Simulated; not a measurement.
System: rocksalt CaS, space group Fm-3m (No. 225), 2 atoms in the primitive cell, relaxed with r2SCAN; unstrained, cubic a = 5.696 Å. The cell is sheared in the xy plane (engineering strain); symmetry fixes the atoms. Points keep the names of the unstrained cell; those that the strain makes unlike carry their directions on the cubic axes x, y, z. Method: PBE, built-in PAW set, no spin polarisation, no spin-orbit coupling, 8×8×8 k mesh, 420 eV cutoff, Fermi-Dirac smearing of 0.02 eV.

At 0 % the lowest conduction levels at the points plotted lie 2.36 eV (X [001]), 2.36 eV (X [100]/[010]), 4.15 eV (Γ), 5.21 eV (L [1−1−1]/[1−11]) and 5.21 eV (L [11−1]/[111]) above the valence top at Γ.

Q: How does each level move from −2.5 % to +5 %?

A: X [001] goes from 2.29 through a maximum of 2.36 eV near 0 % to 2.22 eV, X [100]/[010] goes from 2.30 through a maximum of 2.36 eV near 0 % to 2.22 eV, Γ goes from 3.98 through a maximum of 4.15 eV near 0 % to 3.80 eV, L [1−1−1]/[1−11] goes from 5.19 through a maximum of 5.21 eV near 0 % to 4.99 eV and L [11−1]/[111] goes from 5.10 through a maximum of 5.21 eV near 0 % to 5.16 eV. Unstrained, the L points are equivalent. At +5 % the lowest conduction level is 4.99 eV at L [1−1−1]/[1−11] and 5.16 eV at L [11−1]/[111] above the valence top, a splitting of 0.17 eV, or 33 meV for each 1 % of strain on average.

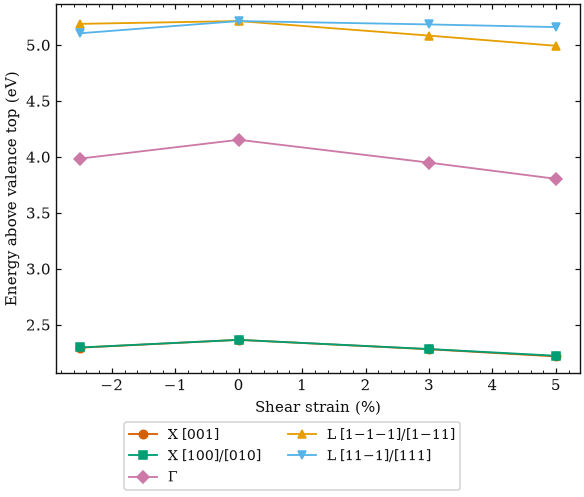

Lowest conduction level at each named k point, counted from the valence-band top at Γ.

```csv
strain,X [001] (eV),X [100]/[010] (eV),Γ (eV),L [1−1−1]/[1−11] (eV),L [11−1]/[111] (eV)
−2.5 %,2.29,2.30,3.98,5.19,5.10
0 %,2.36,2.36,4.15,5.21,5.21
+3 %,2.28,2.28,3.95,5.08,5.18
+5 %,2.22,2.22,3.80,4.99,5.16
```

The strain splits the threefold valence top at Γ, and levels count from its highest part. LDA, GGA and most meta-GGA functionals understate gaps.

Cost: 4 timed runs behind this (PBE single point; inputs of 2 atoms) took 0.37 to 6.7 s of wall time each, on 2 to 4 threads of Arm Neoverse V1 or Intel Xeon 6975P-C (Granite Rapids), where recorded. Launch command of the longest: `dft run input.yaml --threads 2 --pin off --max-ram 2211MiB --backend cpu --events-out ev --progress --plain --runs-dir out`. Some hosts were shared with other jobs. The program was a development build.
